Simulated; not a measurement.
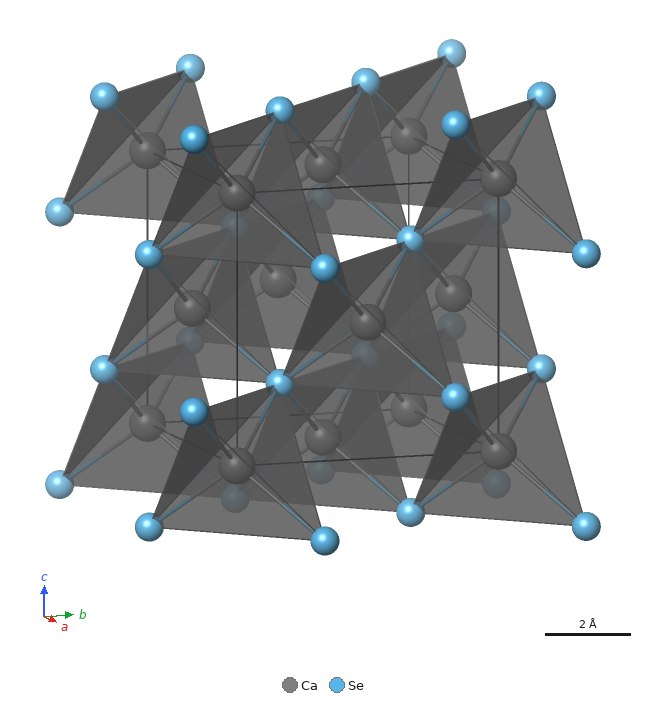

*The structure as given in the input (polyhedral view of the cell 4 times as large as that of the calculation, set on its symmetry axes, seen slightly off an axis; polyhedra are completed across the faces of the cell). An atom can appear more than once, as a periodic image.*

# Run report: CaSe, Wannier-function calculation

System: CaSe (F-43m, 2 atoms in the cell).
Method: maximally localised Wannier functions of PBE bands, plane waves, PAW, no spin polarisation.

The structure was built on a prototype by a generator. The geometry comes from this level: r2SCAN. It belongs to a series of runs on one base structure; here: anion s p.

### Input
```yaml
crystal:
  lattice:
    - [0.0, 3.2795613712, 3.2795613712]
    - [3.2795613712, 0.0, 3.2795613712]
    - [3.2795613712, 3.2795613712, 0.0]
  atoms:
    - { symbol: Ca, position: [0.0, 0.0, 0.0] }
    - { symbol: Se, position: [0.25, 0.25, 0.25] }
kpoints:
  mp_grid: { grid: [6, 6, 6] }
  band_path:
    path:
      - [[0.0, 0.0, 0.0], [-0.5, -0.5, -3.107349706995e-34], [-0.375, -0.375, 0.25]]
      - [[-0.375, 8.464145788094e-17, 0.375], [0.0, 0.0, 0.0], [-1.000803127186e-17, -1.000803127186e-17, 0.5], [-0.5, -0.25, 0.25], [-0.5, -0.5, -3.107349706995e-34]]
    npoints: 10
hamiltonian:
  xc: pbe
scf:
  occupations: { method: fixed }
  n_extra_bands: 6
output:
  forces: false
  stress: false
  eigenvalues: true
  wannier:
    kmesh: [6, 6, 6]
    projections: [{ species: Se, l: s, shell: 4 }, { species: Se, l: p, shell: 4 }]
    minimise: true
    write_hr: true
    conv_tol: 1.0e-08
    max_iter: 3000
  write_density: true
  write_potential: true
  elf: true
  volumetric_format: npy
```

### File wannier.win
```
! dft wannier90 interface
! projections by site (counted from 0) and shell: 1 4S, 1 4P
! states of the run's bands (counted from 1): 10-13
! their least projectability: 0.9193
num_bands = 4
num_wann  = 4
num_iter  = 2000
conv_tol = 1e-8
conv_window = 5
guiding_centres = true
write_hr = true

begin unit_cell_cart
Ang
                      0.0             3.2795613712             3.2795613712
             3.2795613712                      0.0             3.2795613712
             3.2795613712             3.2795613712                      0.0
end unit_cell_cart

begin atoms_frac
Ca                       0.0                      0.0                      0.0
Se                      0.25                     0.25                     0.25
end atoms_frac

mp_grid = 6 6 6
```

Machine: 4 threads of Arm Neoverse V1, 24 GiB of memory available, shared host.

Command:
```bash
dft run input.yaml --threads 4 --pin off --max-ram 3686MiB --backend cpu --events-out ev --progress --plain --runs-dir out
```

### The program's output
```
scf.n_extra_bands = 6 over 13 filled bands (N_el = 26.0): the run solves 19 bands
Engine: dft, aarch64-unknown-linux-gnu
Pseudopotentials: kind: paw
Pseudopotential: Ca, paw, valence charge 10, recommended cutoff 420 eV (normal), Ca.paw
Pseudopotential: Se, paw, valence charge 16, recommended cutoff 420 eV (normal), Se.paw
Functional definition: PBE
  parameter kappa = 0.804
  parameter beta = 0.06672455060314922
  exchange = pbe_x(kappa = kappa, mu = beta*pi^2/3)
  correlation = pbe_c(beta = beta)
Crystal: 2 atoms, lattice volume = 70.547 Å³
Basis set: ecut = 420 eV, 1411 PW (Γ)
Bands: 19, of which v1, the nominal top of the filled ones, is band 13 counted from 1 (12 counted from 0)
Symmetry: 24 space group operations
Space group: F-43m (ITA 216), of the structure as read, at distance tolerance 4.1e-5 Å
k-points: 16 of 216 (time reversal used)
Non-local potential: Ca, projectors of the file, l = 0: 3, l = 1: 2, l = 2: 2
Non-local potential: Se, projectors of the file, l = 0: 2, l = 1: 2, l = 2: 3, l = 3: 1
PAW form: soft (Blöchl's): semilocal exchange-correlation on the pseudo side does not see the compensation charge
PAW one-centre angular grid: Ca, 110 points (default); XC on 64 Gauss nodes
PAW one-centre angular grid: Se, 590 points (default); XC on 64 Gauss nodes
Initial density: superposition of atomic densities (neutral atoms: chi_scale 0, normalization atom), corrected by the library's trained network
Initial wavefunctions: pseudopotential atomic-orbital guess
Functional: x = pbe(κ = 0.804, μ = 0.2195149727645171), c = pbe(β = 0.06672455060314922)
SCF iter   1: F=—  HF=-7289.484283 eV  |F-HF|=—  |Δ(HF+E_count)|=         —  Δρ=1.06e-3  dr2=1.44e-3  ethr=1.77e-3  ⟨swp⟩=4.1  Hψ=1429  notcnv=0  defer=39
preconditioner: auto → none  [insulator: Δε(μ)=3.216 eV  Ē_g=8.763 eV  n_scr=14 (ndim 8)  ℏωp=12.5 eV  f_vac=0.186  ε∞_Penn≈3.0]
SCF iter   2: F=—  HF=-7289.484418 eV  |F-HF|=—  |Δ(HF+E_count)|=   1.35e-4  Δρ=3.89e-4  dr2=1.65e-4  ethr=5.52e-6  ⟨swp⟩=2.2  Hψ=517  notcnv=0  defer=60
SCF iter   3: F=—  HF=-7289.484479 eV  |F-HF|=—  |Δ(HF+E_count)|=   6.16e-5  Δρ=1.81e-4  dr2=2.22e-5  ethr=6.35e-7  ⟨swp⟩=2.0  Hψ=429  notcnv=0  defer=60
SCF iter   4: F=—  HF=-7289.484509 eV  |F-HF|=—  |Δ(HF+E_count)|=   2.98e-5  Δρ=6.45e-5  dr2=3.08e-6  ethr=8.53e-8  ⟨swp⟩=2.1  Hψ=356  notcnv=0  defer=24
SCF iter   5: F=—  HF=-7289.484517 eV  |F-HF|=—  |Δ(HF+E_count)|=   8.32e-6  Δρ=1.30e-5  dr2=1.19e-7  ethr=1.19e-8  ⟨swp⟩=2.0  Hψ=346  notcnv=0  defer=28
SCF iter   6: F=-7289.484518 eV  HF=-7289.484518 eV  |F-HF|=6.70e-9  |Δ(HF+E_count)|=   2.94e-7  Δρ=2.15e-6  dr2=2.41e-9  ethr=3.85e-10  ⟨swp⟩=8.2  Hψ=1547  notcnv=0
SCF 1 converged in 6 iterations: F = -7289.484518 eV  dr2 = 2.41e-9
  greatest PAW one-centre occupation: 1.000 electrons in one spin orbital (limit 2), on the Se atom at site 1 (counted from 0), in its partial waves of l = 2
```

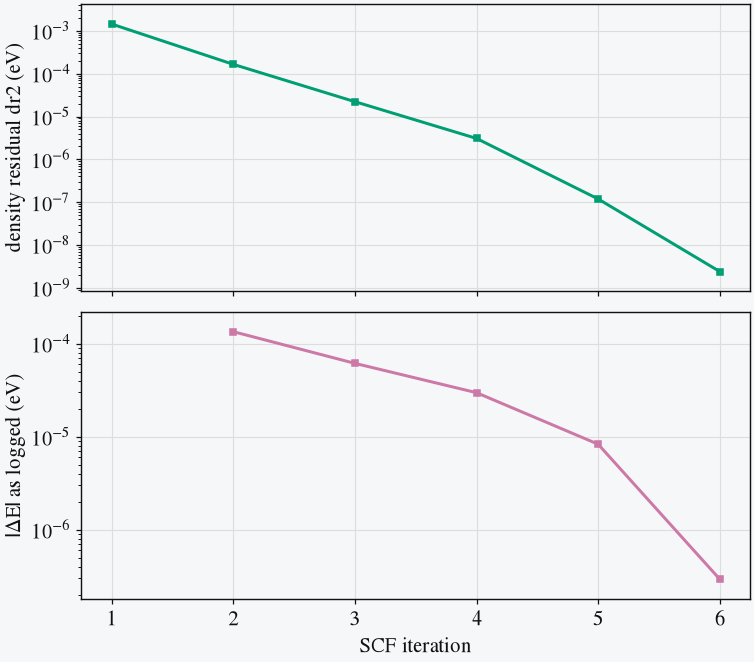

*Convergence of the self-consistent field: density residual dr2 and size of the energy change against the SCF iteration.*

The residual falls at every step.

```
NSCF: frozen V_eff on 62 k-points
NSCF: frozen V_eff on 19 k-points
the Wannier pass solved 19 of the 216 points of its mesh, and has the states at the others by symmetry: states obtained by the crystal's operations at points that were solved too leave a residual of 3.66e-13 eV (read by the count's bands and the next), within 6.67e-6 eV
SCF converged after 6 iterations
Free energy (F): -7289.484518 eV
Harris-Foulkes:  -7289.484518 eV  (|F-HF|=6.70e-9)
Internal energy: -7289.484518 eV  (E = F + TS)
E sigma→0 (E₀):  -7289.484518 eV
Fermi energy:    3.094863 eV
--- Per-component energies (eV) ---
  E_band       = -588.443667
  E_kinetic    = 397.751867
  E_local      = -3800.474091  (includes V_loc(G=0)·N_el)
  E_nonlocal   = -533.119375
  E_hartree    = 1731.247637
  E_xc         = -242.524225
  E_vxc        = -270.713996  (∫ρ·V_xc dr)
  E_paw        = -2769.032957  (= ΣΔE_a)
  E_vpaw       = 155.617170  (= ΣTr[D̂ρ^β])
  E_aug_tail   = -0.000602  (compensation charges beyond the density's cutoff)
  E_ewald      = -2073.332771
  E_smearing   = -0.000000  (= −TS)
  E_closure    = 0.000000  (closes the sum)
  Σ components = -7289.484518   (vs F -7289.484518, Δ=0.00e0)
--- Band table (eV; the first three rows and the last of 16) ---
  k-point 0: bands = ["-41.6571", "-41.6571", "-41.6571", "-41.6540", "-41.6540", "-35.9756", "-16.9905", "-16.9905", "-16.9905", "-7.2344", "3.0026", "3.0026", "3.0026", "6.3025", "8.4763", "8.4763", "10.4895", "10.4895", "10.4895"]
  k-point 1: bands = ["-41.6571", "-41.6571", "-41.6571", "-41.6540", "-41.6540", "-35.9751", "-17.0019", "-16.9919", "-16.9919", "-7.1708", "2.6008", "3.0261", "3.0261", "7.0662", "8.3603", "8.3603", "10.0240", "10.4665", "10.4665"]
  k-point 2: bands = ["-41.6572", "-41.6571", "-41.6571", "-41.6540", "-41.6540", "-35.9741", "-17.0243", "-16.9947", "-16.9947", "-7.0421", "2.0741", "3.0660", "3.0660", "8.1016", "8.3813", "8.3813", "9.2090", "9.9496", "9.9496"]
  k-point 15: bands = ["-41.6573", "-41.6571", "-41.6571", "-41.6540", "-41.6540", "-35.9730", "-17.0338", "-17.0081", "-17.0040", "-6.8941", "2.1136", "2.7072", "3.0128", "6.8153", "8.0841", "9.0055", "9.2862", "9.7731", "11.4184"]
Wannier search: line search 1 of at most 3000: gauge-dependent spread (as the search counts it) 2.2788236 Å², largest recent change 2.1e-2 Å² and fall left 5.4e-6 Å² against conv_tol 1.0e-8 Å², 0 stops escaped
```

### File rho_z.tsv
```
# z_ang	rho[e/angstrom^3]
# format = dft-planar-average/11
# lattice	0.000000000	3.279561371	3.279561371
# lattice	3.279561371	0.000000000	3.279561371
# lattice	3.279561371	3.279561371	0.000000000
# sites	2
# site	20	0.000000000	0.000000000	0.000000000
# site	34	1.639780686	1.639780686	1.639780686
0.000000	5.348281e-1
0.144938	5.451212e-1
0.289875	5.358249e-1
0.434813	5.272882e-1
0.579750	5.533411e-1
0.724688	6.530509e-1
0.869625	8.347099e-1
1.014563	1.027752e0
1.159500	1.102466e0
1.304438	9.869106e-1
1.449375	7.442847e-1
1.594313	4.993851e-1
1.739250	3.247094e-1
1.884188	2.211909e-1
2.029125	1.628536e-1
2.174063	1.275573e-1
2.319000	1.022462e-1
2.463938	8.169349e-2
2.608875	6.548688e-2
2.753813	5.328392e-2
2.898750	4.438555e-2
3.043688	3.887248e-2
3.188625	3.696758e-2
3.333563	3.994249e-2
3.478500	5.062100e-2
3.623438	7.346216e-2
3.768375	1.142506e-1
3.913313	1.764936e-1
4.058250	2.577734e-1
4.203188	3.480252e-1
4.348125	4.320466e-1
4.493063	4.967656e-1
```

### File v_z.tsv
```
# z_ang	v_es[eV]	v_tot[eV]
# format = dft-planar-average/11
# xc	pbe
# density_cutoff_ev	1680
# datasets	Ca=:simpson_from_first_knot:soft	Se=:simpson_from_first_knot:soft
# lattice	0.000000000	3.279561371	3.279561371
# lattice	3.279561371	0.000000000	3.279561371
# lattice	3.279561371	3.279561371	0.000000000
# sites	2
# site	20	0.000000000	0.000000000	0.000000000
# site	34	1.639780686	1.639780686	1.639780686
0.000000	-1.250911e0	-1.091998e1
0.144938	-1.695129e0	-1.166637e1
0.289875	-1.822950e0	-1.196162e1
0.434813	-1.503061e0	-1.169919e1
0.579750	-7.895154e-1	-1.095680e1
0.724688	1.282691e-1	-9.949046e0
0.869625	1.062041e0	-8.858460e0
1.014563	1.895149e0	-7.804135e0
1.159500	2.582187e0	-6.856456e0
1.304438	3.132110e0	-6.001860e0
1.449375	3.605429e0	-5.180284e0
1.594313	4.056921e0	-4.338988e0
1.739250	4.532528e0	-3.447557e0
1.884188	5.101446e0	-2.477421e0
2.029125	5.820553e0	-1.370964e0
2.174063	6.635037e0	-1.758681e-1
2.319000	7.343218e0	9.092388e-1
2.463938	7.763398e0	1.700123e0
2.608875	7.915081e0	2.183607e0
2.753813	7.892525e0	2.475452e0
2.898750	7.733655e0	2.594091e0
3.043688	7.462288e0	2.499187e0
3.188625	7.090903e0	2.268427e0
3.333563	6.625032e0	1.864029e0
3.478500	6.038452e0	1.080489e0
3.623438	5.288049e0	-1.047341e-1
3.768375	4.365709e0	-1.609689e0
3.913313	3.302727e0	-3.364199e0
4.058250	2.171461e0	-5.210020e0
4.203188	1.076589e0	-6.995331e0
4.348125	1.174232e-1	-8.589493e0
4.493063	-6.471648e-1	-9.888203e0
```

### File wannier.spreads.toml
```
omega_i_ang2 = 6.136551395151486
omega_d_ang2 = 0.009145803498607129
omega_od_ang2 = 0.9930338050904384
omega_total_ang2 = 7.138731003740531
least_projectability = 0.9193316914992853
b_vectors_match_mmn = true
n_iter = 24
converged = true
rejected_fitted_steps = 0

[[wannier]]
r = [1.3037852835240658, 1.9757762824410041, 1.9757762216036756]
spread = 1.7846826347309417

[[wannier]]
r = [1.3037851112979062, 1.303785293919869, 1.3037851444310753]
spread = 1.7846826784308414

[[wannier]]
r = [1.9757761368200895, 1.303785100393254, 1.9757761262862183]
spread = 1.784682732641798

[[wannier]]
r = [1.9757762136383505, 1.9757760670211417, 1.303785248154607]
spread = 1.784682957937303

[[curvature_check]]
after_line_search = 8
omega_tilde_before_ang2 = 2.2788145125747996
krylov_steps = 28
lowest_ritz_value_ang2 = -2.8776993686905503
residual_ang2 = 2.2079401634286762e-11
settled = true
first_negative_step = 2
curvature_along_ang2 = -0.3039275546325662
angle_rad = 1.5707963267948966
omega_tilde_after_ang2 = 1.7905417037612545
outcome = "escaped"

[[curvature_check]]
after_line_search = 24
omega_tilde_before_ang2 = 1.0021796085890455
krylov_steps = 24
lowest_ritz_value_ang2 = 0.3764659334470321
residual_ang2 = 2.2994279952267447e-9
settled = true
outcome = "no-negative-curvature"
```

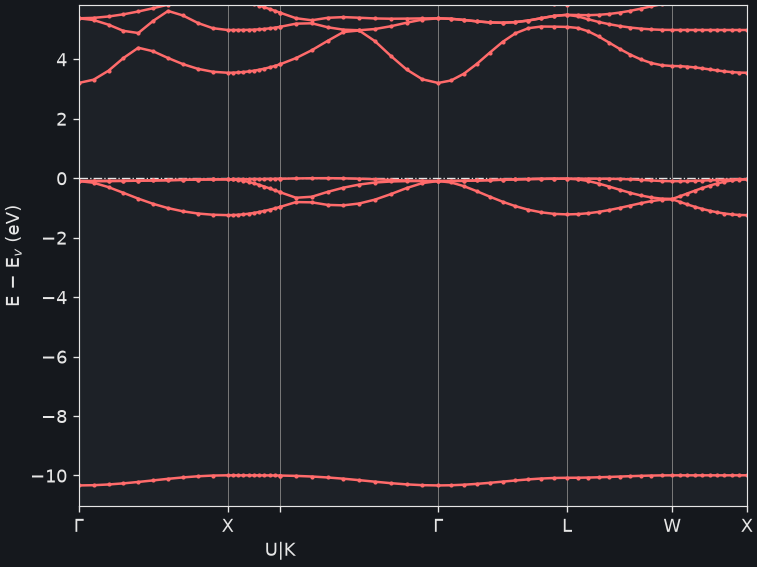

*Band structure along Γ–X–U|K–Γ–L–W–X, with energies from the valence-band top.*

There is a gap of 3.20 eV on this path, indirect, from between K and Γ to Γ.

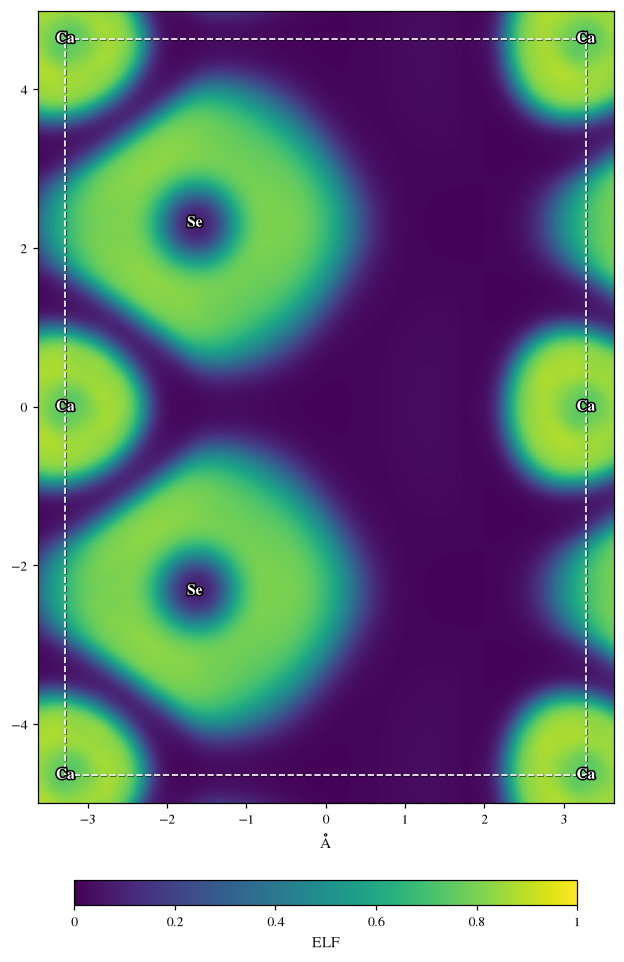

*ELF on the (110) plane of the conventional cell.*

The section cuts through Ca and Se sites. Ca–Se (2.84 Å): the ELF is about 0.40 at the midpoint, which marks a largely ionic contact. The strong features right at Ca lie inside the PAW spheres (semicore, d or f shells) and say nothing about bonding. In a PAW calculation such maps are meaningful between the atoms, not at the nuclei.

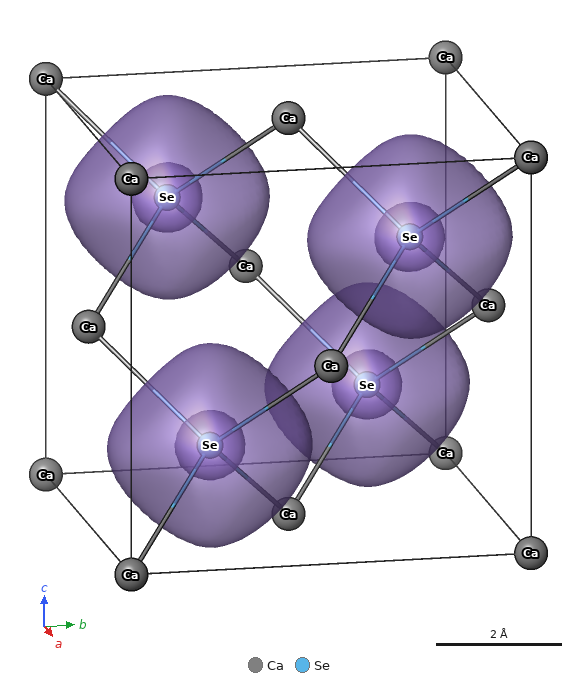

*Isosurface of the electron localisation function at 0.65 (purple), seen slightly off an axis. Core shells and regions of very low density are left out. Sticks mark near contacts. The outline is the cell set on symmetry axes.*

Values along some short contacts: Ca–Se (2.84 Å): the ELF is about 0.40 at the midpoint, which marks ionic bonding with no shared pair.

### Summary

- outcome: converged
- space group (tolerance 0.01 Å): F-43m (216)
- electrons treated: 26
- free energy: −7289.4845 eV
- total spread of the Wannier functions: 7.139 Å²
- Fermi energy: 3.095 eV
- gap on the k-point mesh: 3.21 eV
- wall time: 2.6 s (CPU time 8.8 s)
- peak memory: 0.32 GiB
